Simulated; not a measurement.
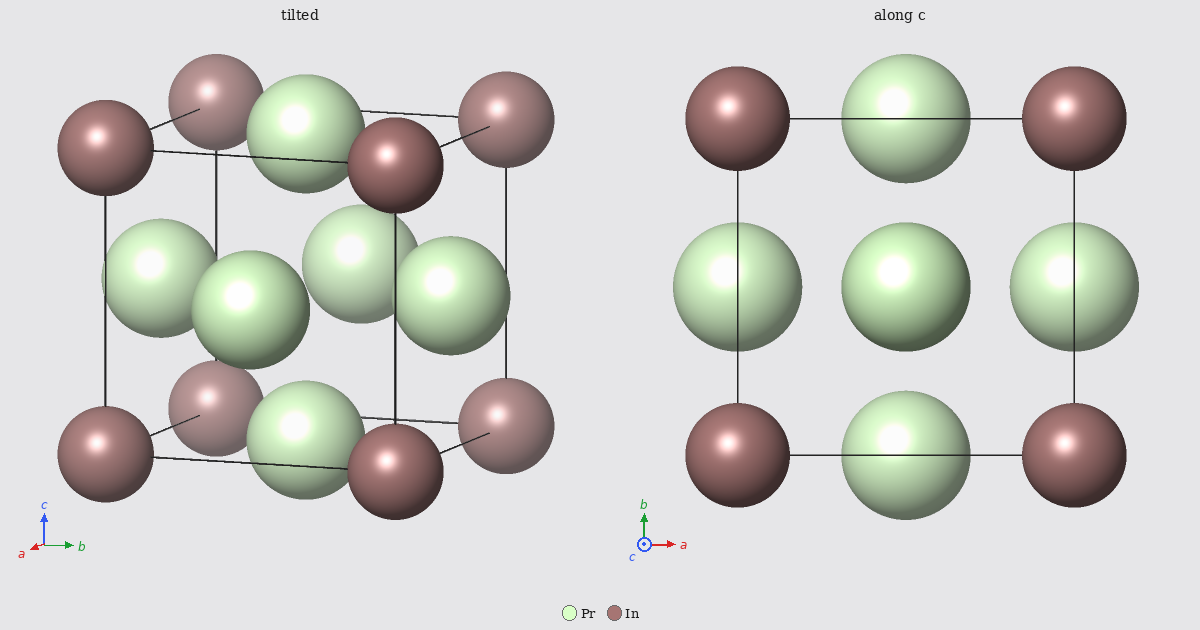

Crystal structure, spheres-only style, seen slightly off an axis and along the c axis. The edges of the conventional unit cell are marked.

Q: Find the formula by counting the atoms in the cell.

A: Pr3In. The cell holds 3 Pr, 1 In, counting shared atoms by their share.

Q: Which Bravais lattice does it have?

A: Primitive cubic.

Q: What is the Hermann-Mauguin symbol of the space group?

A: Pm-3m (No. 221), with Pr on 3c and In on 1a.

Q: Name the structure type.

A: Cu₃Au (L1₂) type.

Starting structure: a structure type known for this compound. Earlier steps of the study may have refined or changed the cell and positions. It went into a calculation with the program.

Time and hardware: the PBE+U single point behind this (4 atoms in its input) needed 19 s (wall time) on 2 threads of Arm Neoverse V2, with a peak memory of 0.53 GiB. The host was shared with other jobs. The program was a development build.
